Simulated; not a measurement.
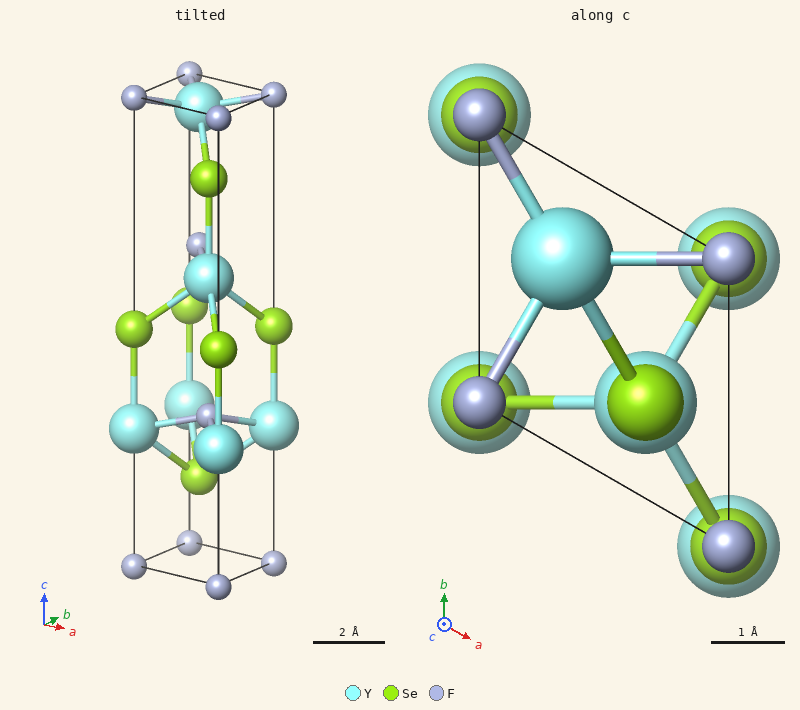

This ball-and-stick model is shown slightly off an axis and along the c axis. Thin lines show the conventional unit cell, with boundary atoms drawn in all their periodic places. Cell: a = 3.99 Å, b = 3.99 Å, c = 13.53 Å, α = 90.00°, β = 90.00°, γ = 120.00°.

The initial geometry was a structure type filled with these elements by a generator (whether the compound takes this form wasn't checked). Earlier steps of the study may have refined or changed the cell and positions. It was run through an electronic-structure code as a DFT input.

Question: What can be read from this drawing?

Answer: The structure is one of YSeF. Its lattice is rhombohedral (trigonal R), its space group R3m (No. 160). One cell contains 3 Y, 3 Se, 3 F, 9 atoms in all. The Y atoms are each bonded to four Se and three F (about 2.8 Å to Se, 2.4 Å to F). About every Se there are four Y at about 2.8 Å. The F atoms are each bonded to three Y at about 2.4 Å. The bonds build a three-dimensional framework.

The calculation used an electronic-structure code, DFT LDA, scalar-relativistic, plane waves, PAW, with a basis cut at 420 eV, k-points about 0.31 Å⁻¹ apart, Gaussian smearing of 0.02 eV, no spin polarisation.

Question: Is the electronic structure metallic or gapped?

Answer: A semiconductor at this level, with a gap of 2.59 eV, indirect.

Question: State the Bader charges by element.

Answer: Y +2.01 e; Se -1.17 e; F -0.84 e.

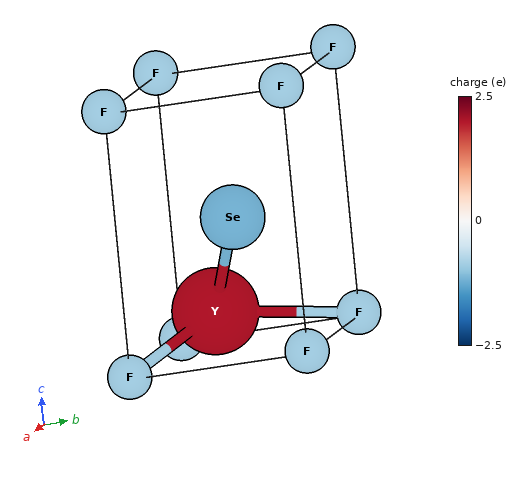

The atoms coloured by those charges. The run's cell of 3 atoms is drawn in a reduced setting, so axes and origin can differ from the first picture.

Question: Is the structure relaxed at this level of theory?

Answer: No. The largest force is 0.19 eV/Å, on F. The pressure is -3.9 GPa, so the cell would contract.

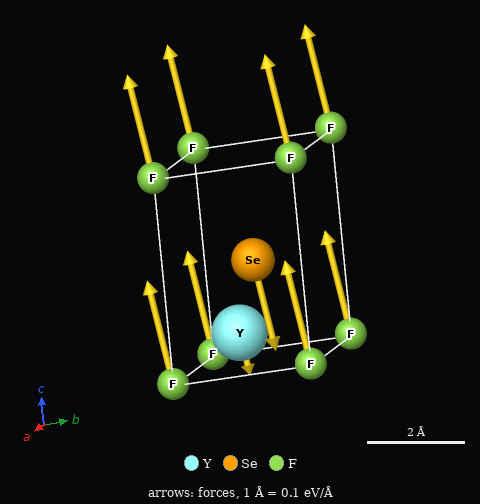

The forces as arrows. The run's cell of 3 atoms is drawn in a reduced setting, so axes and origin can differ from the first picture.

The LDA single point behind this (3 atoms in its input) took 38 s of wall time on one thread of Arm Neoverse V1, with a peak memory of 0.36 GiB. Launch command: `dft run input.yaml --threads 1 --pin off --max-ram 2560MiB --backend cpu --events-out ev --progress --plain --runs-dir out`. The host was shared with other jobs. The program was a development build.
